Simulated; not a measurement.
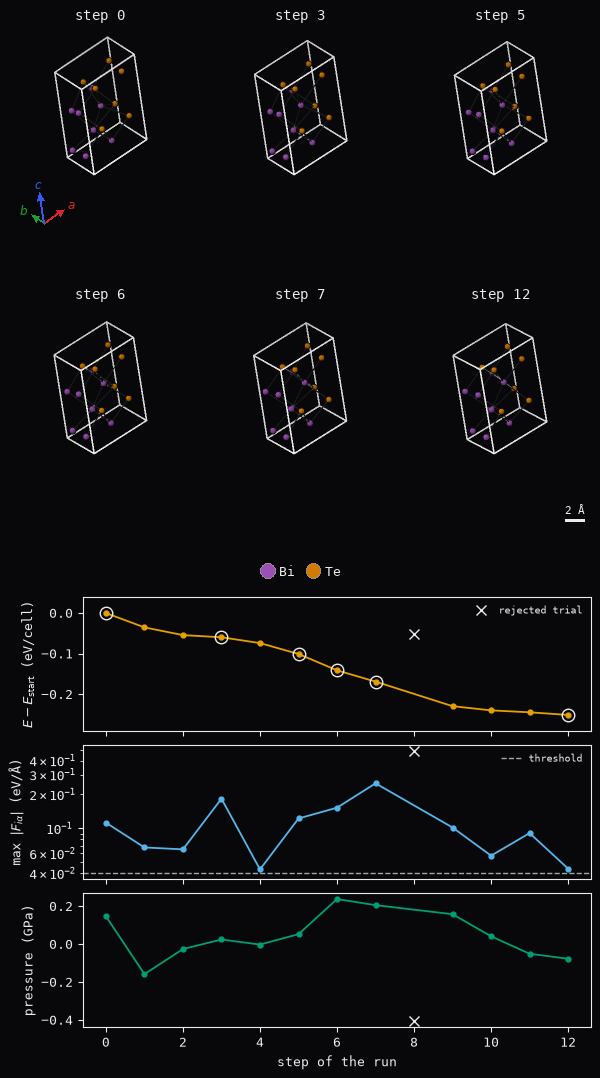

Frames of a relaxation of crystalline Bi8Te7 (a generated structure, set up in P1) (coarse preliminary run), marked on the history of the run. Style: ball-and-stick. Shown: the cell of the calculation, reduced to other axes (origin shifted), slightly off an axis. Lengths and directions refer to the drawn axes.

Case: 1 of 8 Te atoms taken out at random, relaxed further on a centred mesh.

All numbers below come from DFT PBE, scalar-relativistic, plane waves, PAW.

Input file:
```yaml
crystal:
  lattice:
    - [0.5419426316, 6.536599634, -6.6096400281]
    - [-6.0587216048, -0.1217178831, -6.1894152796]
    - [-6.1382276187, 6.1958808995, 0.2012238971]
  atoms:
    - { symbol: Bi, position: [0.4360434629, 0.0661856446, 0.43836639] }
    - { symbol: Bi, position: [0.9798414254, 0.0129253421, 0.5073195084] }
    - { symbol: Bi, position: [0.5028399862, 0.5197417455, 0.5170566767] }
    - { symbol: Bi, position: [0.0904239243, 0.3777992432, 0.3939099258] }
    - { symbol: Bi, position: [0.5287858321, 0.9951786678, 0.9931757287] }
    - { symbol: Bi, position: [0.0090062219, 0.0183707897, 0.0145159229] }
    - { symbol: Bi, position: [0.4164485971, 0.4326488895, 0.075598126] }
    - { symbol: Bi, position: [0.9927215594, 0.5048380251, 0.0101937902] }
    - { symbol: Te, position: [0.7761509851, 0.7629810903, 0.2438011818] }
    - { symbol: Te, position: [0.273319951, 0.7558962691, 0.2480556286] }
    - { symbol: Te, position: [0.7219181237, 0.2734692096, 0.2715631051] }
    - { symbol: Te, position: [0.7562449614, 0.7490609416, 0.7587455673] }
    - { symbol: Te, position: [0.2213003899, 0.7718716858, 0.7725214305] }
    - { symbol: Te, position: [0.7609247931, 0.2508773635, 0.7603417347] }
    - { symbol: Te, position: [0.2845457991, 0.25477434, 0.7405405401] }
  symmetry: { detect: false }
basis:
  ecutwfc: 420
kpoints:
  mp_grid: { grid: [3, 3, 3] }
hamiltonian:
  xc: pbe
scf:
  occupations: { method: gaussian, width: 0.1 }
  lower_state_search: "off"
output:
  forces: true
  stress: true
  eigenvalues: true
relax:
  adjacent_minimum: "off"
  f_tol: 0.04
  max_steps: 25
  cell: { stress_tol: 0.3 }
```

Run as
```bash
dft run input.yaml --threads 4 --pin off --max-ram 9216MiB --backend cpu --events-out ev --progress --plain --runs-dir out
```

Question: Describe the path.

Answer: The run was cut off at its time limit before the relaxation converged, so the last structure is only a point on the way. The largest move relative to the cell is that of Bi7, 0.80 Å along [1 −1 1]. Largest moves by element: Bi 0.80 Å, Te 0.51 Å. The drawn cell changes as follows: a 8.662 → 8.405 Å (−3.0 %), b 8.724 → 8.566 Å (−1.8 %), c 9.312 → 9.146 Å (−1.8 %), α 63.8° → 67.7°, β 62.8° → 67.2°, γ 62.2° → 64.1°; the volume changes by −0.4 %. Among the contacts that change: Bi7–Te12 4.279 → 3.124 Å, Bi1–Te12 4.120 → 3.193 Å, Bi4–Te14 3.463 → 4.028 Å, Bi4–Te9 3.436 → 3.969 Å. New near contacts form, among them: Bi1–Te12 (4.12 → 3.19 Å), Bi7–Te12 (4.28 → 3.12 Å). Bond angles that change, for instance: Bi1–Te11–Bi7 58.7° → 89.7°, Bi1–Te13–Bi7 116.3° → 87.4°, Te10–Bi7–Te14 140.5° → 168.3°. The space group stays P1 (No. 1). The energy falls by 0.251 eV per cell of the calculation in 11 accepted moves (12 points after the start). The largest force component goes from 0.11 to 0.044 eV/Å. Pressure: 0.15 GPa at the start and −0.08 GPa at the end. The line search rejected the trial step at point 8 of the run, counted from 0. From step 0 to 3: Bi4 moves most (0.28 Å), volume −0.5 %, energy −59.7 meV per cell of the calculation. From step 3 to 5: Bi atoms move most (0.19 Å), volume −0.3 %, energy −41.2 meV per cell of the calculation. From step 5 to 6: Bi7 moves most (0.19 Å), volume −0.2 %, energy −40.2 meV per cell of the calculation. From step 6 to 7: Bi7 moves most (0.19 Å), volume +0.5 %, energy −27.8 meV per cell of the calculation. From step 7 to 12: Bi8 moves most (0.14 Å), volume +0.2 %, energy −82.1 meV per cell of the calculation.

Timing: the PBE cell relaxation behind this (15 atoms in its input) was stopped at its time limit after 11 min of wall time on 4 threads of Arm Neoverse V1, with a peak memory of 2.1 GiB. The host was shared with other jobs. The program was a development build.
